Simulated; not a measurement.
**Run report: Hf, single-point calculation**

System: Hf (slab, 2 atoms in the cell).
Method: DFT, LDA, all-electron LAPW, scalar-relativistic, no spin polarisation.

Figures and captions count atoms from 1; the log counts them from 0 in places.

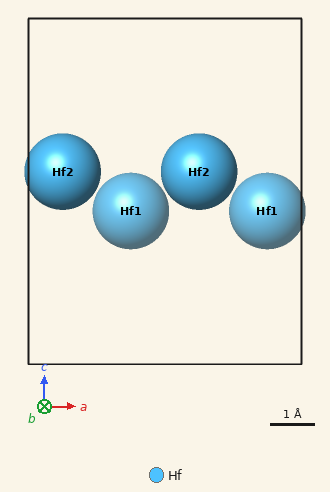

*The structure (spheres-only view of the 2 × 1 repeat of the cell, with the vacuum cut short, along the b axis; atoms are numbered from 1 in the order of the input).*

**Summary**

| quantity | value |
| --- | --- |
| outcome | converged |
| electrons in bands | 72 |
| free energy | −820007.2325 eV |
| Fermi energy | −0.031 eV |
| electronic character | metal |
| largest force (length of the vector) | 0.199 eV/Å |
| hardware | 1 thread of Arm Neoverse V2, 24 GiB of memory available, shared host |
| wall time | 1.9 min |
| peak memory | 0.54 GiB |

Spin–orbit coupling is left out, which matters for Hf.

**Input**
```yaml
crystal:
  lattice:
    - [3.1190139515, 0.0, 0.0]
    - [0.0, 4.9418267774, 0.0]
    - [0.0, 0.0, 16.9004]
  atoms:
    - { symbol: Hf, position: [0.75, 0.75, 0.4733621166] }
    - { symbol: Hf, position: [0.25, 0.25, 0.5266378834] }
kpoints:
  mp_grid: { grid: [12, 8, 1] }
scf:
  occupations: { method: fermi_dirac, width: 0.05 }
hamiltonian:
  xc: lda
  pseudopotentials: { kind: all_electron, lapw: { basis_error: 0.001 } }
output:
  forces: true
  stress: true
  eigenvalues: true
  populations: true
  dos: { projected: true, de: 0.2, e_range: [-14, 8] }
efield:
  axis: 3
  amplitude: 0
  dipole_correction: true
```

Launched with:
```bash
dft run input.yaml --threads 1 --pin off --max-ram 3584MiB --backend cpu --events-out ev --progress --plain --runs-dir out
```

**The program's output**
```
Hf: projections on atomic orbitals take those of the free atom 1s2 2s2 2p6 3s2 3p6 3d10 4s2 4p6 4d10 4f14 5s2 5p6 5d2 6s2, of charge +0.00 (hamiltonian.pseudopotentials.projection_atoms)
LAPW: plane waves up to 7.696 Å⁻¹, error target 1.0e-3 eV per atom; small_component_spin mean_spin; Hf in spheres of 1.529 Å, 36 of its electrons in bands, Dirac shells [] (how accurate: hamiltonian.pseudopotentials.lapw.basis_error, Limitations)
Engine: dft, aarch64-unknown-linux-gnu
Pseudopotentials: kind: all_electron
Pseudopotential: Hf, LAPW, valence charge 36, lapw/all_electron/scalar/gaussian/Hf, Koelling and Harmon's equation, gaussian nucleus
Functional definition: SPW92
  exchange = slater_x
  correlation = pw_c
Crystal: 2 atoms, lattice volume = 260.496 Å³
Basis set: ecut = 225.64193910067644 eV, 1991 PW (Γ), exchange–correlation at level 2
Bands: 44, of which v1, the nominal top of the filled ones, is band 36 counted from 1 (35 counted from 0)
Symmetry: 4 space group operations
k-points: 35 of 96
Non-local potential: Hf, projectors of the file, none
Initial density: superposition of atomic densities (neutral atoms: chi_scale 0, normalization atom)
Initial wavefunctions: plane waves of lowest kinetic energy (no species holds an atomic orbital)
Functional: x = slater, c = lda
iter 1 solved again at ethr=5.58e-3 eV; its pass at ethr=1.00e-1 eV (dr2=4.02e0 eV) is discarded
SCF iter   1: F=—  HF=-820008.373509 eV  |F-HF|=—  |Δ(HF+E_count)|=         —  Δρ=2.09e-2  dr2=4.02e0  ethr=5.58e-3  p=-0.000 e·Å  D=-1.37e-16 V/Å  ΔV_dip=0.00 eV  dr2_dipole=3.27e-27  V_vac-E_F(+/−)=5.96/5.96 eV  ⟨swp⟩=2.0  Hψ=9604  notcnv=0
efield: sawtooth ramp at fractional position 0.9500 (placed from the atoms, in the widest stretch of the axis that holds none; the zero of the levels goes with the place), width 0.1000; the density the first Hamiltonian is built on has a dipole p = 0.000 e·Å; the dipole correction subtracts the counter field D = 1.87e-14 V/Å, which shifts the + side's vacuum level by -0.00 eV against the − side's; the planar-averaged density in the ramp window peaks in size at 9.8e-7 e/Å³
preconditioner: auto → LDOS  [metal: Δε(μ)=0.079 eV  Ē_g=12.013 eV  σ=0.050 eV  W_gap=0.33  n_scr=38 (ndim 8)  ℏωp=13.8 eV  f_vac=0.717  D(μ)=3.63/eV (n_scr^D=18)  β→1.0]
SCF iter   2: F=—  HF=-820007.706071 eV  |F-HF|=—  |Δ(HF+E_count)|=   6.67e-1  Δρ=1.67e-2  dr2=1.53e0  ethr=5.58e-3  p=-0.000 e·Å  D=-7.78e-10 V/Å  ΔV_dip=0.00 eV  dr2_dipole=7.03e-17  V_vac-E_F(+/−)=4.17/4.17 eV  ⟨swp⟩=3.1  Hψ=4954  notcnv=0
iter 3 solved again at ethr=1.03e-4 eV; its pass at ethr=2.13e-3 eV (dr2=7.44e-2 eV) is discarded
SCF iter   3: F=—  HF=-820007.283576 eV  |F-HF|=—  |Δ(HF+E_count)|=   4.22e-1  Δρ=3.05e-3  dr2=7.44e-2  ethr=1.03e-4  p=0.000 e·Å  D=4.80e-6 V/Å  ΔV_dip=-0.00 eV  dr2_dipole=1.75e-9  V_vac-E_F(+/−)=4.63/4.63 eV  ⟨swp⟩=2.0  Hψ=8264  notcnv=0
SCF iter   4: F=—  HF=-820007.244154 eV  |F-HF|=—  |Δ(HF+E_count)|=         —  Δρ=1.65e-3  dr2=2.09e-2  ethr=1.03e-4  p=0.000 e·Å  D=1.50e-6 V/Å  ΔV_dip=-0.00 eV  dr2_dipole=2.03e-11  V_vac-E_F(+/−)=4.51/4.51 eV  ⟨swp⟩=2.0  Hψ=4719  notcnv=0
the basis was enlarged: its passes take 450.9 KiB over the memory plan, 1 of 1 planned eigensolver slots
SCF iter   5: F=—  HF=-820007.232723 eV  |F-HF|=—  |Δ(HF+E_count)|=   1.14e-2  Δρ=7.51e-4  dr2=2.14e-3  ethr=2.91e-5  p=0.000 e·Å  D=1.30e-6 V/Å  ΔV_dip=-0.00 eV  dr2_dipole=2.43e-11  V_vac-E_F(+/−)=4.35/4.35 eV  ⟨swp⟩=3.0  Hψ=4784  notcnv=0
SCF iter   6: F=—  HF=-820007.232249 eV  |F-HF|=—  |Δ(HF+E_count)|=   4.74e-4  Δρ=3.16e-4  dr2=2.52e-4  ethr=2.98e-6  p=0.000 e·Å  D=8.67e-7 V/Å  ΔV_dip=-0.00 eV  dr2_dipole=1.65e-11  V_vac-E_F(+/−)=4.30/4.30 eV  ⟨swp⟩=3.0  Hψ=4703  notcnv=0
SCF iter   7: F=—  HF=-820007.232435 eV  |F-HF|=—  |Δ(HF+E_count)|=   1.86e-4  Δρ=1.16e-4  dr2=5.20e-5  ethr=3.50e-7  p=0.000 e·Å  D=4.33e-7 V/Å  ΔV_dip=-0.00 eV  dr2_dipole=3.20e-12  V_vac-E_F(+/−)=4.29/4.29 eV  ⟨swp⟩=3.0  Hψ=4717  notcnv=0
SCF iter   8: F=—  HF=-820007.232452 eV  |F-HF|=—  |Δ(HF+E_count)|=   1.74e-5  Δρ=3.22e-5  dr2=5.76e-6  ethr=7.22e-8  p=0.000 e·Å  D=1.78e-7 V/Å  ΔV_dip=-0.00 eV  dr2_dipole=3.35e-13  V_vac-E_F(+/−)=4.28/4.28 eV  ⟨swp⟩=3.0  Hψ=4753  notcnv=0
SCF iter   9: F=—  HF=-820007.232454 eV  |F-HF|=—  |Δ(HF+E_count)|=   1.75e-6  Δρ=6.72e-6  dr2=1.07e-7  ethr=8.00e-9  p=0.000 e·Å  D=7.58e-8 V/Å  ΔV_dip=-0.00 eV  dr2_dipole=1.54e-14  V_vac-E_F(+/−)=4.27/4.27 eV  ⟨swp⟩=3.0  Hψ=4789  notcnv=0
SCF iter  10: F=-820007.232454 eV  HF=-820007.232454 eV  |F-HF|=8.61e-9  |Δ(HF+E_count)|=   2.17e-7  Δρ=1.31e-6  dr2=3.28e-9  ethr=1.48e-10  p=-0.000 e·Å  D=-2.64e-8 V/Å  ΔV_dip=0.00 eV  dr2_dipole=1.46e-15  V_vac-E_F(+/−)=4.27/4.27 eV  ⟨swp⟩=3.0  Hψ=4789  notcnv=0
SCF 1 converged in 10 iterations: F = -820007.232454 eV  dr2 = 3.28e-9
```

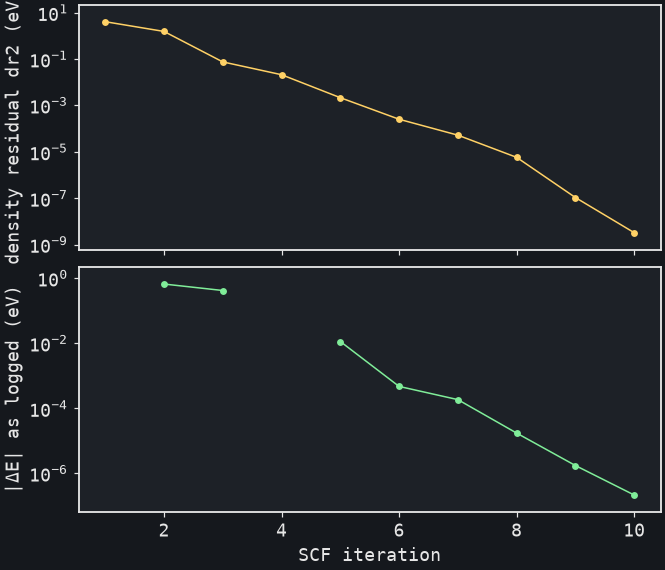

*Convergence of the self-consistent field: density residual dr2 and size of the energy change against the SCF iteration.*

The residual falls at every step.

```
SCF converged after 10 iterations
Free energy (F): -820007.232454 eV
Harris-Foulkes:  -820007.232454 eV  (|F-HF|=8.61e-9)
Internal energy: -820007.198420 eV  (E = F + TS)
E sigma→0 (E₀):  -820007.215437 eV
Entropy (-TS):   -0.034034 eV (-17.017 meV/atom)
Fermi energy:    -0.030863 eV
Dipole field:    D = -0.000000 V/Å  (p = -0.000000 e·Å, saw-weighted, corrected)
Work function:   Φ+ = 4.2703 eV   Φ− = 4.2703 eV
Levels:          The Fermi level and band energies are counted from a zero that moves with the ramp; work functions are not
--- Per-component energies (eV) ---
  E_band       = -4997.975262
  E_kinetic    = 912157.083525
  E_xc         = -16331.580103
  E_efield     = 0.000000  (sawtooth field / dipole correction)
  E_electrostatic = -1715832.701842  (all electrons and nuclei)
  E_smearing   = -0.034034  (= −TS)
  E_closure    = 0.000000  (closes the sum)
  E_atoms      = -819995.551915  (free atoms, spherical and without spin; not in F)
  Σ components = -820007.232454   (vs F -820007.232454, Δ=0.00e0)
  Basis errors (estimates in eV, not in F): energy 4.4e-4 per atom: plane waves 3.9e-4 (2.4e-4 summed), levels above the bands 1.1e-35, relativity 9.2e-9, radial functions 4.9e-5, core shells 3.7e-7; eigenvalues (radial functions only) 8.5e-7; not estimated: angular momenta, meshes, grids; target (lapw.basis_error) 1.0e-3; muffin-tin radii Hf 1.529 Å
--- Forces (eV/Å), atoms counted from 1 ---
  atom   1  Hf     0.00000000     0.00000000     0.19850529
  atom   2  Hf    -0.00000000     0.00000000    -0.19850545
  max |Σ_I F_I| component: 1.67e-7 eV/Å
--- Stress (GPa, compression-positive) ---
       -3.803604       0.000000      -0.000000
        0.000000      -4.263298       0.000000
       -0.000000       0.000000      -0.109301
  P = ⅓ Tr σ = -2.7254 GPa (-27.254 kbar)
--- Band table (eV; the first three rows and the last of 35) ---
  k-point 0: bands = ["-201.3437", "-201.3436", "-201.3246", "-201.3246", "-201.3124", "-201.3123", "-201.3048", "-201.3047", "-201.2945", "-201.2944", "-62.2230", "-62.1604", "-31.1078", "-30.9716", "-30.9610", "-30.6239", "-30.4177", "-30.4063", "-12.2711", "-12.2624", "-12.2424", "-12.2349", "-12.2311", "-12.2304", "-12.2233", "-12.2181", "-12.2125", "-12.1997", "-12.1941", "-12.1932", "-12.1667", "-12.1389", "-5.1530", "-2.3687", "-0.2615", "0.2809", "0.3478", "1.0609", "1.6530", "1.6778", "1.7799", "3.4872", "3.7153", "3.8603"]
  k-point 1: bands = ["-201.3437", "-201.3436", "-201.3246", "-201.3246", "-201.3124", "-201.3123", "-201.3048", "-201.3047", "-201.2945", "-201.2944", "-62.2207", "-62.1628", "-31.1053", "-30.9675", "-30.9479", "-30.6162", "-30.4279", "-30.4257", "-12.2717", "-12.2634", "-12.2422", "-12.2351", "-12.2317", "-12.2316", "-12.2248", "-12.2130", "-12.2118", "-12.2007", "-12.2005", "-12.1843", "-12.1682", "-12.1397", "-5.0209", "-2.3727", "-0.3289", "-0.0814", "0.7418", "0.9984", "1.6011", "1.6781", "1.7442", "3.5692", "3.6266", "3.7661"]
  k-point 2: bands = ["-201.3437", "-201.3436", "-201.3246", "-201.3246", "-201.3124", "-201.3123", "-201.3048", "-201.3047", "-201.2945", "-201.2944", "-62.2139", "-62.1696", "-31.0944", "-30.9858", "-30.8839", "-30.5942", "-30.4890", "-30.4484", "-12.2728", "-12.2660", "-12.2421", "-12.2356", "-12.2344", "-12.2332", "-12.2232", "-12.2109", "-12.2049", "-12.2043", "-12.2023", "-12.1739", "-12.1725", "-12.1424", "-4.6396", "-2.4572", "-0.4425", "-0.3782", "0.7499", "1.0611", "1.4433", "1.4445", "1.9392", "3.4800", "3.8066", "3.8393"]
  k-point 34: bands = ["-201.3437", "-201.3436", "-201.3246", "-201.3246", "-201.3124", "-201.3123", "-201.3048", "-201.3047", "-201.2945", "-201.2944", "-62.1673", "-62.1673", "-31.1499", "-31.1499", "-30.9164", "-30.9164", "-30.5562", "-30.5562", "-12.2645", "-12.2645", "-12.2479", "-12.2478", "-12.2316", "-12.2316", "-12.2072", "-12.2072", "-12.2004", "-12.2004", "-12.1947", "-12.1947", "-12.1639", "-12.1638", "-1.9822", "-1.9822", "-0.2899", "-0.2899", "1.4270", "1.4270", "1.8603", "1.8603", "2.9912", "2.9912", "4.3282", "4.3282"]
--- Löwdin populations: 2 sites ---
  site symbol       q [e]
     0     Hf     71.9313
     1     Hf     71.9313
  spilling = 0.000954 (of n_electrons = 144.000000)
```

**File populations.tsv**
```
# site	symbol	l	j	q
# orbitals = lowdin
# n_electrons = 144.000000
# spilling = 0.000954
# projection_atom_Hf: 1s2 2s2 2p6 3s2 3p6 3d10 4s2 4p6 4d10 4f14 5s2 5p6 5d2 6s2
0	Hf	0_1S	-	1.999999
0	Hf	0_2S	-	1.999986
0	Hf	0_3S	-	1.999831
0	Hf	0_4S	-	1.998243
0	Hf	0_5S	-	1.971456
0	Hf	0_6S	-	1.031734
0	Hf	1_2P	-	6.000000
0	Hf	1_3P	-	5.999994
0	Hf	1_4P	-	5.999868
0	Hf	1_5P	-	5.977348
0	Hf	2_3D	-	9.999997
0	Hf	2_4D	-	9.999966
0	Hf	2_5D	-	2.954699
0	Hf	3_4F	-	13.998176
1	Hf	0_1S	-	1.999999
1	Hf	0_2S	-	1.999986
1	Hf	0_3S	-	1.999831
1	Hf	0_4S	-	1.998243
1	Hf	0_5S	-	1.971456
1	Hf	0_6S	-	1.031734
1	Hf	1_2P	-	6.000000
1	Hf	1_3P	-	5.999994
1	Hf	1_4P	-	5.999868
1	Hf	1_5P	-	5.977348
1	Hf	2_3D	-	9.999997
1	Hf	2_4D	-	9.999966
1	Hf	2_5D	-	2.954702
1	Hf	3_4F	-	13.998176
```

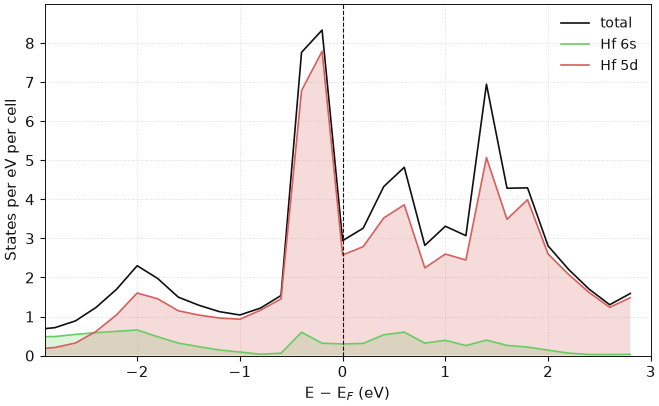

*Density of states (projected on atomic shells), with energies from the Fermi level.*

There are states at the Fermi level: a metal at this level of theory. The fall to zero at the top of the window marks the end of the computed bands.

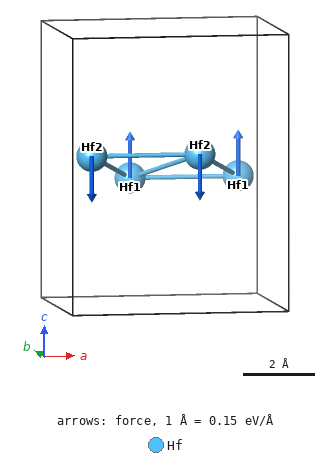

*Forces on the atoms as blue arrows (ball-and-stick view of the 2 × 1 repeat of the cell, with the vacuum cut short, seen slightly off an axis; atoms are numbered from 1 in the order of the input).*

The largest act on Hf1, Hf2 (0.20 eV/Å). The geometry is not a stationary point of this energy.
